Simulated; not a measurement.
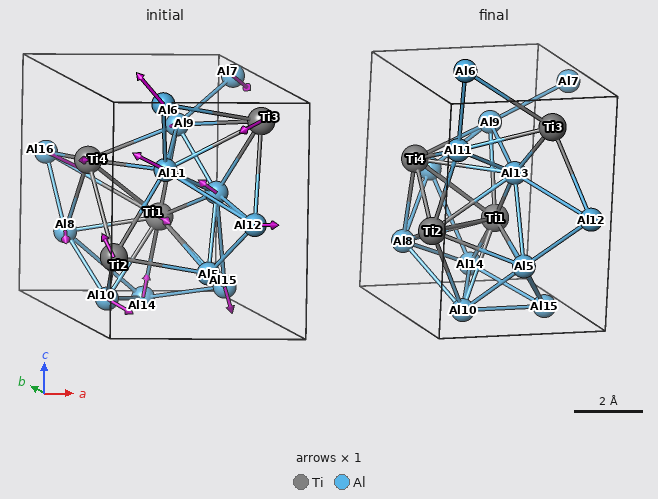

The structure of an amorphous cell of composition TiAl₃ (coarse preliminary run) before (left) and after (right) a relaxation, at one scale. The purple arrows give the displacements (the part carried along by the change of the cell is left out), at their true length.

The picture is a ball-and-stick view of the cell of the calculation, seen slightly off an axis.

Case: atoms packed at random at 1.25 times the crystal's volume.

These are results of an electronic-structure code, DFT r2SCAN, scalar-relativistic, plane waves, PAW, not measurements.

Input file:
```yaml
crystal:
  lattice:
    - [6.002854, -0.324147, -0.196995]
    - [-0.324147, 7.282769, -0.164759]
    - [-0.196995, -0.164759, 7.189215]
  atoms:
    - { symbol: Ti, position: [0.5457265513, 0.6506715971, 0.38531449] }
    - { symbol: Ti, position: [0.1243270515, 0.2379076366, 0.2962714894] }
    - { symbol: Ti, position: [0.8209163944, 0.1431789248, 0.894437513] }
    - { symbol: Ti, position: [0.1147404122, 0.5166235483, 0.6513672406] }
    - { symbol: Al, position: [0.5897856765, 0.1979820076, 0.2372825194] }
    - { symbol: Al, position: [0.2694136997, 0.0365783472, 0.9858273417] }
    - { symbol: Al, position: [0.9609418265, 0.7605053981, 0.9597152976] }
    - { symbol: Al, position: [0.1184516781, 0.7614120637, 0.2988560868] }
    - { symbol: Al, position: [0.5770084215, 0.5396834988, 0.7977237962] }
    - { symbol: Al, position: [0.2381044449, 0.5498891719, 0.0575473713] }
    - { symbol: Al, position: [0.3517017463, 0.1772623593, 0.678968303] }
    - { symbol: Al, position: [0.7361240926, 0.0144692805, 0.4806165639] }
    - { symbol: Al, position: [0.6877914168, 0.3352666696, 0.5515542815] }
    - { symbol: Al, position: [0.5487660931, 0.8195252667, 0.0071483593] }
    - { symbol: Al, position: [0.799694025, 0.4674428794, 0.1270024039] }
    - { symbol: Al, position: [0.0763700373, 0.8950166134, 0.6076717668] }
  symmetry: { detect: false }
basis:
  ecutwfc: 500
kpoints:
  mp_grid: { grid: [2, 2, 2], shift: [0.5, 0.5, 0.5] }
hamiltonian:
  xc: r2scan
scf:
  occupations: { method: gaussian, width: 0.1 }
  lower_state_search: "off"
output:
  forces: true
  stress: true
  eigenvalues: true
relax:
  adjacent_minimum: "off"
  f_tol: 0.04
  max_steps: 70
  cell: { stress_tol: 0.3 }
```

Launched with:
```bash
dft run input.yaml --threads 2 --pin off --max-ram 5120MiB --backend cpu --events-out ev --progress --plain --runs-dir out
```

**What changed between the two?**

The energy falls by 8.989 eV per cell of the calculation in 25 accepted moves (27 points after the start). Largest force component: 2.2 eV/Å at the start, 0.024 eV/Å at the end. The pressure goes from −1.92 to 0.01 GPa. The line search rejected the trial step at point 16 of the run, counted from 0. The SCF was repeated once at an unchanged geometry on a basis and grid sized afresh for the cell, which shifted the energy by 6.6 meV per cell of the calculation at most. Al16 moves most relative to the cell: 1.59 Å roughly along [3 0 −1]. By element the largest moves are Al 1.59 Å, Ti 0.96 Å. Cell: a 6.015 → 5.144 Å (−14.5 %), b 7.292 → 7.096 Å (−2.7 %), c 7.194 → 7.093 Å (−1.4 %), α 92.5° → 90.2°, β 93.4° → 88.5°, γ 95.6° → 91.5°. Volume −17.4 %. Near-neighbour distances that change, for instance: Al14–Al16 5.346 → 3.056 Å, Al11–Al15 5.283 → 3.020 Å, Al6–Al12 4.927 → 3.065 Å, Al10–Al13 4.949 → 3.112 Å. New near contacts form, among them: Ti3–Al11 (3.62 → 2.69 Å), Ti4–Al9 (3.48 → 2.83 Å). Bond angles that change, for instance: Ti4–Al7–Al6 102.5° → 175.4°, Al13–Al11–Al16 139.4° → 72.1°, Ti4–Al16–Al12 123.5° → 65.9°. Cost: 10 min on 2 threads of Intel(R) Xeon(R) Processor @ 2.70GHz (shared host), peak memory 1 GiB.

Limits of the set-up: the k-point mesh may be coarse for a cell with partly filled bands; the periodic images lie only 6.0 Å apart, so the values are limited by the cell's size.
